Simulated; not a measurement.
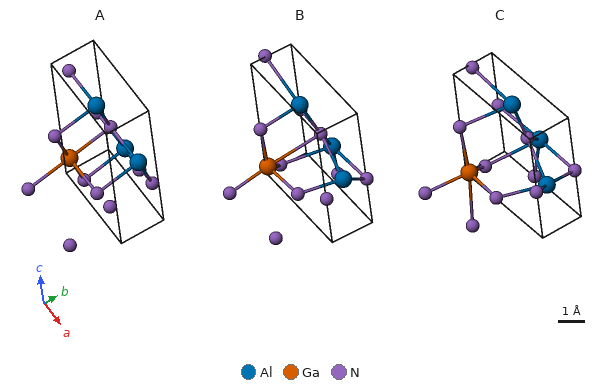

3 geometries from one relaxation of solid Al3GaN4 (built on the Na3PSe4-217 type type), in shuffled order. The picture is a ball-and-stick view of the cell of the calculation, seen slightly off an axis.

Case: shaken.

All numbers below come from DFT, PBEsol, plane waves, PAW. Settings: plane-wave cutoff 420 eV; k-point mesh 6 × 6 × 6; occupations fermi dirac; smearing width 0.05 eV; no spin polarisation; cell and atoms relaxed; force threshold 0.01 eV/Å; at most 120 steps.

Put them in the order of the run, from the start to the converged end.

C, B, A. They are steps 0, 3, 15, at +1246 meV per atom, +710 meV per atom relative to the last. After 12 accepted moves (15 points after the start) the energy has fallen by 1246 meV per atom. Largest force component: 3.4 eV/Å at the start, under 0.0001 eV/Å at the end. The pressure goes from 7.97 to 0.00 GPa. At 3 points the geometry stayed and the basis and grid were re-selected for the new cell (energy shift of 9.3 meV per atom at most each time). An Al atom moves most relative to the cell: 1.00 Å roughly along [1 2 2]. Largest moves by element: Al 1.00 Å, N 0.70 Å, Ga 0.60 Å. The drawn cell changes as follows: a 4.574 → 4.092 Å (−10.6 %), b 4.600 → 5.016 Å (+9.0 %), c 4.552 → 5.016 Å (+10.2 %), α 109.8° → 109.5°, β 108.3° → 114.1°, γ 109.9° → 114.1°; the volume changes by −7.5 %. Among the contacts that change: Al–N 2.084 → 3.572 Å, Al–N 2.245 → 3.572 Å, Ga–N 2.412 → 3.519 Å, Ga–N 2.761 → 2.046 Å. New near contacts form, among them: Al–N (2.56 → 2.00 Å), Al–N (2.65 → 2.05 Å), Ga–N (2.68 → 2.05 Å), Ga–N (2.76 → 2.05 Å). Near contacts open, among them: Al–N (2.08 → 3.57 Å), Al–N (2.25 → 3.57 Å). Among the angles between lasting bonds that change: Al–N–Ga 108.9° → 180.0°, N–Ga–N 115.8° → 180.0°, Al–N–Al 126.0° → 180.0°. The space group (tolerance 0.01 Å) goes from P1 (No. 1) to I4/mmm (No. 139). The run took 110 s on 4 threads of Arm Neoverse V1 (shared host), peak memory 0.51 GiB.
